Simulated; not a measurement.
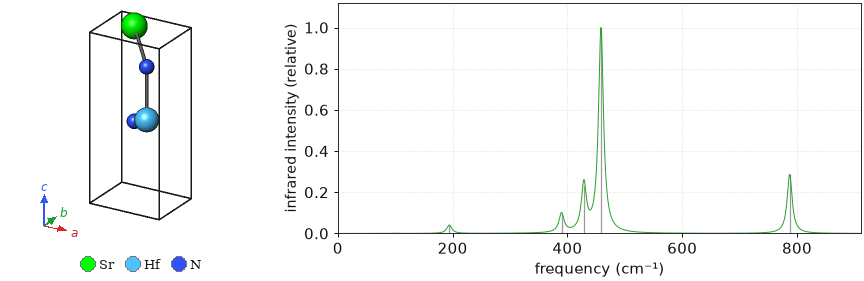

Figure. Infrared spectrum of the zone-centre phonons for SrHfN₂, space group P3m1 (No. 156) (cell built by us, not taken from a database). Lines are broadened by Lorentzians of 10 cm⁻¹ full width; the spectrum is scaled to its strongest line. These are zero-field (TO) frequencies; inactive modes don't show. The conventional cell is drawn beside the plot.

The strongest infrared line is at 458.5 cm⁻¹, followed by 787.2 (29 % of it), 428.7 (23 % of it) and 389.7 (9 % of it).

How it was computed, with an electronic-structure code: perturbation theory at the zone centre of a relaxed insulator, optical modes (intensities summed over a level), dielectric tensors and Born charges, a negative frequency is imaginary, spin-unpolarised plane waves. Level: PBEsol.

periodic directions 3; potentials PAW; wave cutoff 420 eV; k mesh 6×6×4.

The given structure:
```cif
data_structure
_symmetry_space_group_name_H-M 'P 1'
_symmetry_Int_Tables_number 1
_cell_length_a 3.6604
_cell_length_b 3.6604
_cell_length_c 6.1572
_cell_angle_alpha 90.000
_cell_angle_beta 90.000
_cell_angle_gamma 120.000
_cell_volume 71.44
loop_
_atom_site_label
_atom_site_type_symbol
_atom_site_fract_x
_atom_site_fract_y
_atom_site_fract_z
_atom_site_occupancy
Sr1 Sr 0.33333 0.66667 0.98764 1
Hf1 Hf 0.66667 0.33333 0.51145 1
N1 N 0.33333 0.66667 0.42948 1
N2 N 0.66667 0.33333 0.82143 1
```

Time and hardware: the PBEsol phonon run behind this needed 2 min (wall time) on 2 threads of Arm Neoverse V1, with a peak memory of 0.75 GiB. Launch command: `dft run input.yaml --threads 2 --pin off --max-ram 2211MiB --backend cpu --events-out ev --progress --plain --runs-dir out`. The host was shared with other jobs. The program was a development build.
